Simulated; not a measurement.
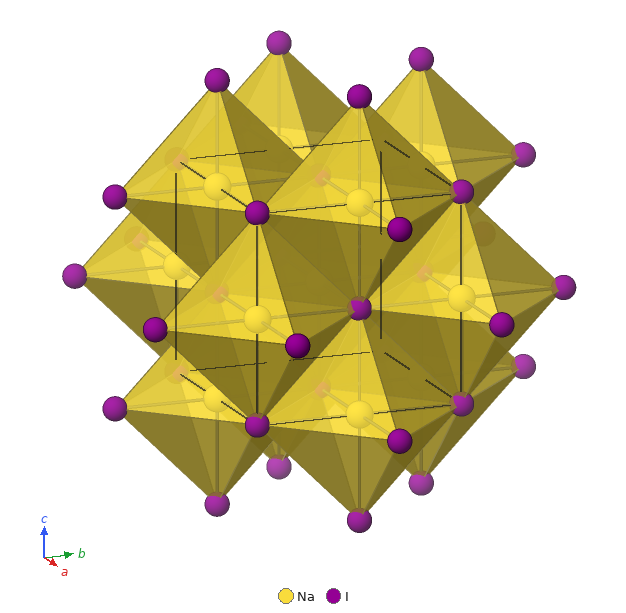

This polyhedral model is shown slightly off an axis. Atoms at the boundary of the conventional unit cell (the box) are drawn once for each face, edge or corner they touch. Some neighbours outside the box are added.

NaI, rock salt (NaCl type), space group Fm-3m (No. 225), a = 6.529 Å, b = 6.529 Å, c = 6.529 Å, α = 90.00°, β = 90.00°, γ = 90.00°. Provenance: a random cell made by a generator, so it need not be a real form of the compound. Earlier steps of the study may have refined or changed the cell and positions. It was the input of a calculation with the program.

This one geometry was computed with an electronic-structure code (DFT, plane waves, PAW) at three levels of theory: PBE, PBEsol and PBE with spin-orbit coupling.

How does the band gap change with the level of theory?

PBE with spin-orbit coupling: a gap of 3.24 eV, direct; PBEsol: a gap of 3.45 eV, direct; PBE: a gap of 3.58 eV, direct.

Collect the results in a table.

| level | cutoff (eV) | k-mesh of the run's cell | gap (eV) | pressure (GPa) |
| --- | --- | --- | --- | --- |
| PBE | 420 | 6×6×6 | 3.58 | 0.0 |
| PBEsol | 420 | 6×6×6 | 3.45 | -0.9 |
| PBE with spin-orbit coupling | 420 | 6×6×6 | 3.24 | 0.0 |

Gaps are taken on the k-mesh, the band path or extra points of each run.

Wall time of the runs with 2 atoms in the input: PBE single point, 11 s; PBEsol single point, 11 s; PBE single point with spin-orbit coupling, 24 s. They ran on one thread of Arm Neoverse V2. This isn't a like-for-like benchmark. The hosts were shared, so the times are rough. The program was a development build.
